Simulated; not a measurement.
System: LaN.

How it was computed, with an electronic-structure code: relaxed lattice of one prototype by several density functionals, zero stress, symmetry kept, spin-unpolarised plane waves.

- prototype: zincblende
- atoms in cell: 2
- periodic directions: 3

What does the calculation give for the volume per atom by functional? The cases: HSE06; LDA; PBEsol; PBE; r2SCAN.

The least value, 20.856 Å³, is that of LDA, and the largest, 22.104 Å³, that of PBE.

```
functional  volume per atom (Å³)  lattice constant a (Å)
     HSE06                21.858                   5.592
       LDA                20.856                   5.505
    PBEsol                21.329                   5.547
       PBE                22.104                   5.613
    r2SCAN                22.008                   5.605
```

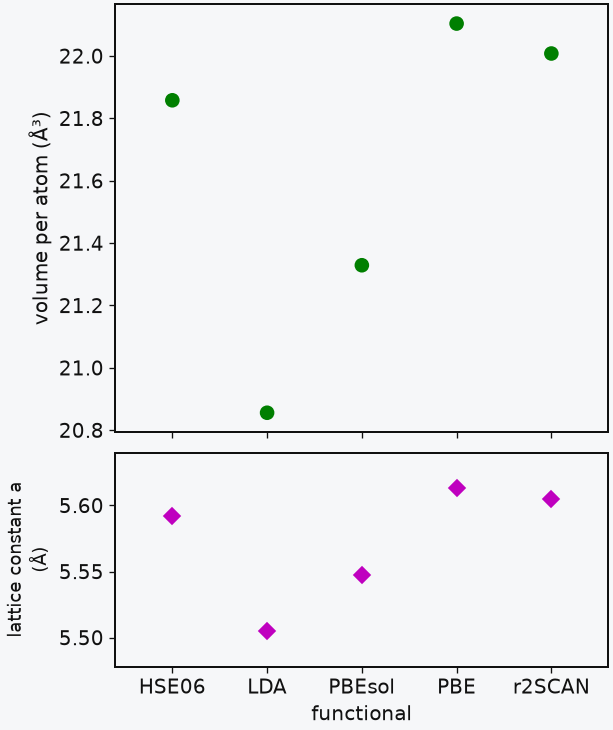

Timing: 5 timed runs behind this (inputs of 2 atoms) took 5.8 s to 1.7 min of wall time each (median 7.1 s), on 2 threads of Arm Neoverse V1. The hosts were shared, and the program was a development build.
